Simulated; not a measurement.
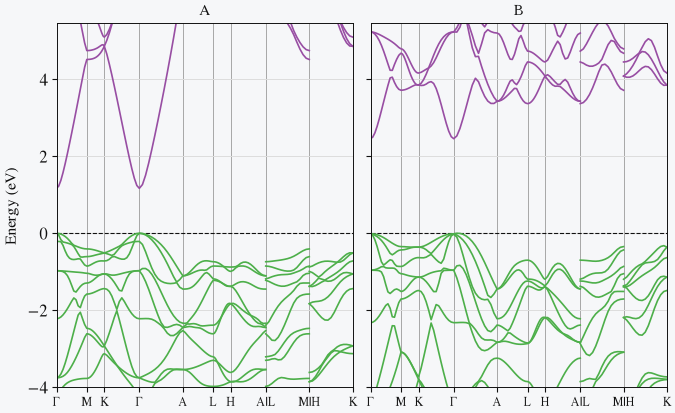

Band structures of two compounds with space group P3_221 and 6 atoms in the cell that differ in one element, each in its own cell. Zero is the valence-band top, or the Fermi level for a metal. Level of theory: DFT r2SCAN, scalar-relativistic, plane waves, PAW, no spin polarisation.

### Which panel is which compound? They are ZnO and ZnS.

A is ZnO; B is ZnS. Gaps along the path: ZnO 1.17 eV (direct), at 11.9 Å³ per atom; ZnS 2.46 eV, at 19.7 Å³ per atom. Going from O to the heavier S widens the gap by 1.29 eV.

ZnO and ZnS: the structure is an invented one, so it need not be a known or stable phase. ZnO: the starting guess was a poor one.

Run times: of two timed runs behind this (r2SCAN single point; inputs of 6 atoms), the shorter took 3.8 min of wall time and the longer 4.4 min, on one thread of Arm Neoverse V1. The hosts were shared, and the program was a development build.
